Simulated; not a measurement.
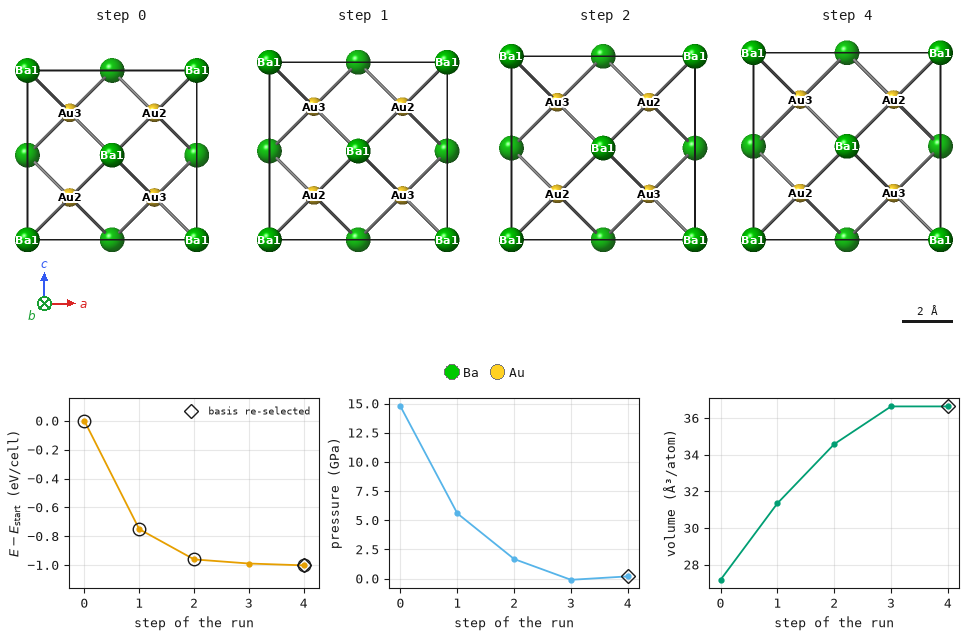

Frames of a relaxation of a crystal of BaAu₂ (built on the fluorite_225 type) (coarse preliminary run), marked on the history of the run. A ball-and-stick model of the conventional cell (4 times the calculation's cell), seen along the b axis. Lengths and directions refer to the drawn axes.

Case: fluorite type (Fm-3m, No. 225).

Level of theory: DFT PBE, scalar-relativistic, plane waves, PAW. Settings: plane-wave cutoff 420 eV; k-point mesh 4 × 4 × 4; occupations gaussian; smearing width 0.1 eV; no spin polarisation; cell and atoms relaxed; force threshold 0.04 eV/Å; at most 70 steps.

Question: Describe the path.

Answer: No atom moves by more than 0.005 Å relative to the cell. The volume changes by +34.8 %, with a = b = c 6.883 → 7.604 Å (+10.5 %). Among the contacts that change: Ba1–Au2 2.981 → 3.293 Å. The space group stays Fm-3m (No. 225). Over 3 accepted moves (4 points after the start) the energy falls by 1.002 eV per cell of the calculation. All forces vanish by symmetry, so only the cell relaxes. The pressure goes from 14.76 to 0.20 GPa. At 1 point the geometry stayed and the basis and grid were re-selected for the new cell (energy shift of 12.7 meV per cell of the calculation at most each time). Cost: 7.7 s on 1 thread of Intel(R) Xeon(R) Platinum 8488C (Sapphire Rapids), on a shared host, peak memory 0.4 GiB. From step 0 to 1: volume +15.3 %, energy −0.751 eV per cell of the calculation. From step 1 to 2: volume +10.3 %, energy −0.210 eV per cell of the calculation. From step 2 to 4: volume +6.0 %, energy −41.3 meV per cell of the calculation.
